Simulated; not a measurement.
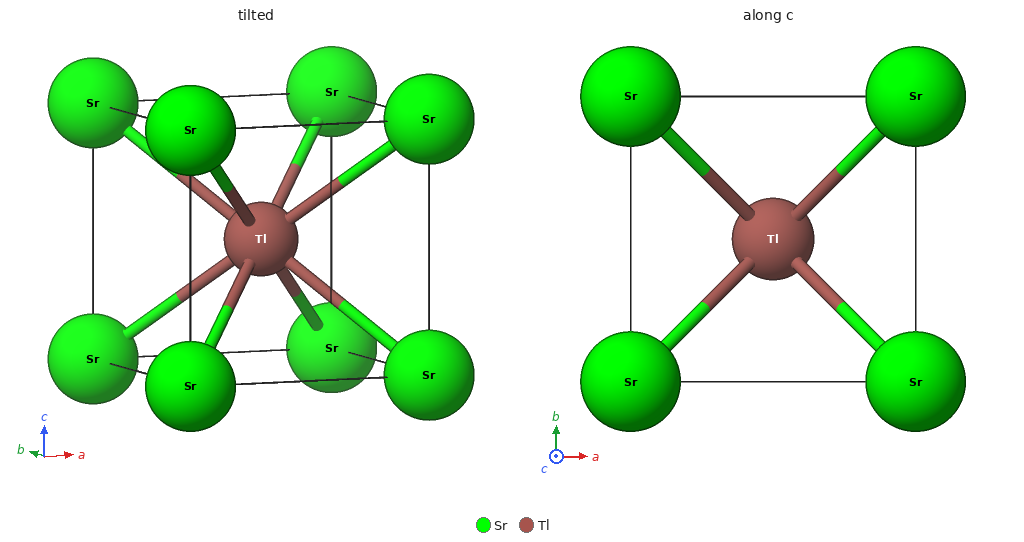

This ball-and-stick model is shown slightly off an axis and along the c axis. The frame is the conventional unit cell; atoms at its boundary are shown with their periodic copies. Cell: a = 4.11 Å, b = 4.11 Å, c = 4.11 Å, α = 90.00°, β = 90.00°, γ = 90.00°.

The cell started as a structure based on an entry of the Crystallography Open Database. Earlier steps of the study may have refined or changed the cell and positions. A calculation with the program used it as input.

In words:

Answer. The solid is SrTl. Its lattice is primitive cubic, its space group Pm-3m (No. 221). The prototype is caesium chloride (CsCl, B2) type. Atoms per cell: 2 (1 Sr, 1 Tl). The coordination shell of Sr holds eight Tl in a cubic arrangement at about 3.6 Å. Around each Tl lie eight Sr in a cubic arrangement at about 3.6 Å. The bonds build a three-dimensional framework.

All computed values are from the program, DFT r2SCAN, scalar-relativistic, plane waves, PAW. Settings: an energy cutoff of 500 eV, the zone sampled with 14×14×14 points, Gaussian smearing of 0.1 eV, no spin polarisation.

What does the calculation say: metal or gapped?

Answer. No gap: in this calculation bands cross the Fermi level.

What does a Bader analysis give?

Answer. Sr +1.30 e; Tl -1.30 e.

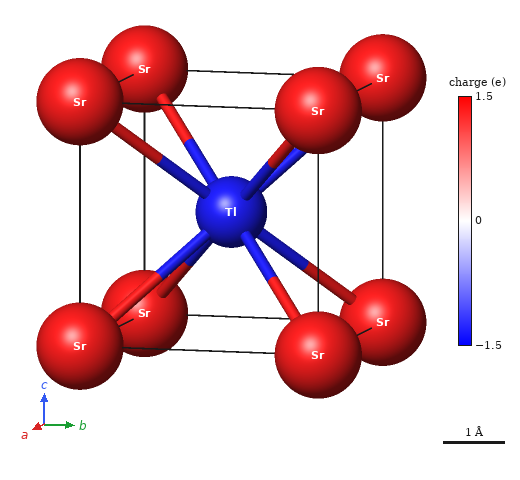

The atoms coloured by those charges. The run's cell of 2 atoms is drawn.

Does this geometry sit at a stationary point of the energy?

Answer. No. All forces vanish to within 0.01 eV/Å. The pressure is -0.9 GPa, so the cell would contract.

The r2SCAN single point behind this (2 atoms in its input) took 92 s on one thread of Arm Neoverse V2, with a peak memory of 0.77 GiB. Launch command: `dft run input.yaml --threads 1 --pin off --max-ram 2560MiB --backend cpu --events-out ev --progress --plain --runs-dir out`. The host was shared with other jobs. The program was a development build.
